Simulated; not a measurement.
ThSi2 (P6/mmm, No. 191): the geometry relaxed at fixed volume with DFT PBE, scalar-relativistic, plane waves, PAW.

```
Th Si
1.0
     4.12508    0.00000    0.00000
    -2.06254    3.57242    0.00000
     0.00000    0.00000    4.16494
Th Si
1 2
Direct
  0.00000 0.00000 0.00000
  0.33333 0.66667 0.50000
  0.66667 0.33333 0.50000
```

What will a Z-contrast image along [001] show? The image is simulated as a sum over atoms of Z^1.6, blurred by a 1.30 Å probe (no channelling).

Answer. The columns repeat on a hexagonal net with a repeat of 4.13 Å (plane group p6mm). The brightest columns hold 1 Th per repeat. The Si columns make no clear peak of their own: they are too faint or too near a brighter column. The shortest distance between visible columns is 4.13 Å in projection (between Th columns). Along the beam the structure repeats every 4.16 Å (by the cell; the image doesn't show it).

```json
{"column": "Th", "atoms along the beam per repeat": "1 Th", "peak brightness": "100 %"}
{"column": "Si", "atoms along the beam per repeat": "1 Si", "peak brightness": "5 %"}
```

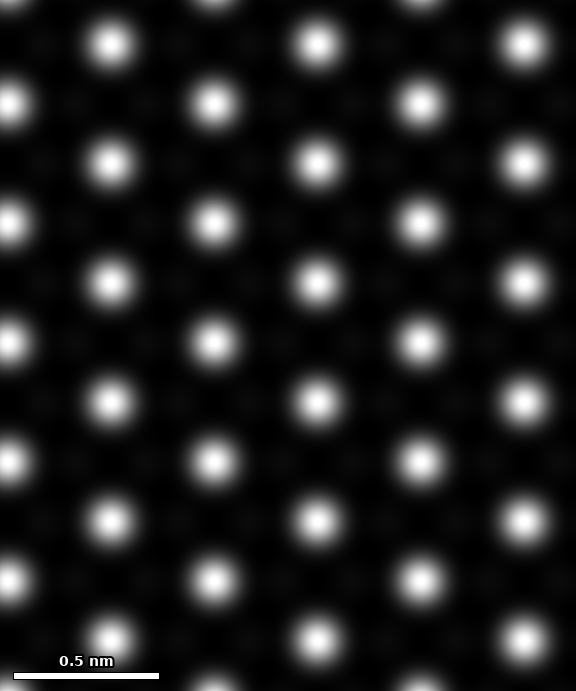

The simulated image.

The PBE fixed-volume relaxation behind this (3 atoms in its input) took 6.2 s of wall time on 2 threads (processor not recorded). The program was a development build.
